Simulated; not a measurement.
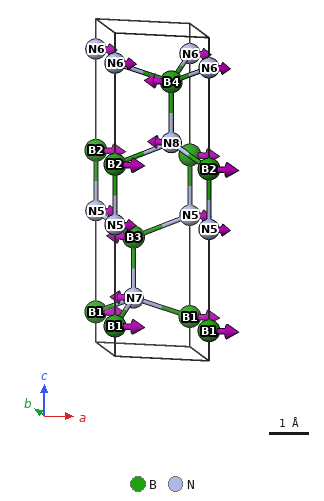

One vibrational mode of crystalline BN (a generated structure) at the zone centre. The purple arrows are the displacements of the atoms (eigenvector over the root of the mass), of arbitrary overall length and sign. Style: ball-and-stick. Shown: the cell of the calculation, slightly off an axis.

Computed with DFT PBE, scalar-relativistic, plane waves, PAW.

The input:
```yaml
crystal:
  lattice:
    - [2.5585553649, 0.0, 0.0]
    - [-1.2792776824, 2.215773943, 0.0]
    - [0.0, 0.0, 8.4091843599]
  atoms:
    - { symbol: B, position: [0.0, 0.0, 0.0933732173] }
    - { symbol: B, position: [0.0, 0.0, 0.5933732173] }
    - { symbol: B, position: [0.3333333333, 0.6666666667, 0.3440583362] }
    - { symbol: B, position: [0.6666666667, 0.3333333333, 0.8440583362] }
    - { symbol: "N", position: [0.0, 0.0, 0.4067451358] }
    - { symbol: "N", position: [0.0, 0.0, 0.9067451358] }
    - { symbol: "N", position: [0.3333333333, 0.6666666667, 0.1558233107] }
    - { symbol: "N", position: [0.6666666667, 0.3333333333, 0.6558233107] }
basis:
  ecutwfc: 420
kpoints:
  mp_grid: { grid: [12, 12, 4] }
hamiltonian:
  xc: pbe
scf:
  occupations: { method: fixed }
output:
  eigenvalues: true
phonons:
  method: dfpt
  dielectric: true
  rigid_motions: translations
  eigenvectors: true
```

Launched with:
```bash
dft run input.yaml --threads 1 --pin off --max-ram 2560MiB --backend cpu --events-out ev --progress --plain --runs-dir out
```

Frequencies are those without the non-analytic (LO–TO) term.

Question: Give the symmetry, activity and frequency of this mode.

Answer: This is the E₁ mode (doubly degenerate; one member of the set is drawn) at 954 cm⁻¹, optical level 7 of 14, counted from below, infrared- and Raman-active by symmetry. The B (2a) and N (2a) sublattices move against the B (2b) and N (2b) sublattices, along a; it stretches short B–N bonds (1.57 Å); the kinetic energy is shared as B 59 %, N 41 %. Its infrared intensity is 0.59 (D/Å)²/amu for the set.

Timing: the PBE phonon run behind this needed 3.5 min of wall time on one thread of Arm Neoverse V1, with a peak memory of 1 GiB. The host was shared, and the program was a development build.
